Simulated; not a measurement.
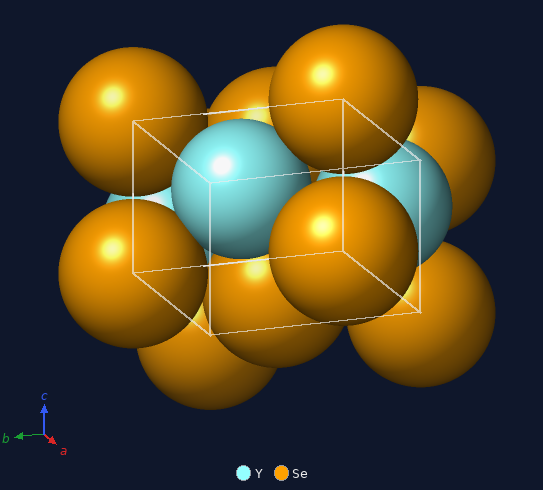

An orthographic space-filling view of the structure, from a general direction. One simulation cell is outlined, and atoms on its boundary appear in each equivalent place.

Input
```yaml
crystal:
  lattice:
    - [4.9431734755, 0.0, 0.0]
    - [0.0, 4.9431734755, 0.0]
    - [0.0, 0.0, 3.5023442707]
  atoms:
    - { symbol: "Y", position: [0.5, 0.0, 0.5] }
    - { symbol: "Y", position: [0.0404598384, 0.5, 0.5] }
    - { symbol: Se, position: [0.0, 0.0, 0.0] }
    - { symbol: Se, position: [0.5, 0.5, 0.0] }
basis:
  ecutwfc: 420
  ecutrho_ratio: 4
kpoints:
  mp_grid: { grid: [6, 6, 10] }
hamiltonian:
  xc: pbesol
scf:
  occupations: { method: gaussian, width: 0.05 }
output:
  forces: true
  stress: true
  eigenvalues: true
```
Run as:
```sh
dft run input.yaml --threads 4 --pin off --max-ram 4096MiB --backend cpu --events-out ev --progress --plain --runs-dir out
```

Level of theory and settings: unnamed code, DFT PBEsol, scalar-relativistic, plane waves, PAW, plane-wave cutoff 420 eV, Brillouin-zone sampling on a 6×6×10 mesh, Gaussian smearing of 0.05 eV, no spin polarisation.

What is the electronic character?

No gap: in this calculation bands cross the Fermi level.

What is the computed pressure?

The computed pressure is 0.8 GPa (compressed: it would expand). The stress isn't hydrostatic: its largest component is 1.5 GPa in size.

The model was built from a structure type filled with these elements by a generator (whether the compound takes this form wasn't checked). The cell was then strained or its atoms displaced on purpose. A calculation with the program used it as input.

At this level of theory the cell isn't at rest (forces up to 1.3 eV/Å), so its distances can differ from those at equilibrium, the more so the softer the solid.

Time and hardware: the PBEsol single point behind this (4 atoms in its input) needed 11 s of wall time on 4 threads (processor not recorded). The program was a development build.
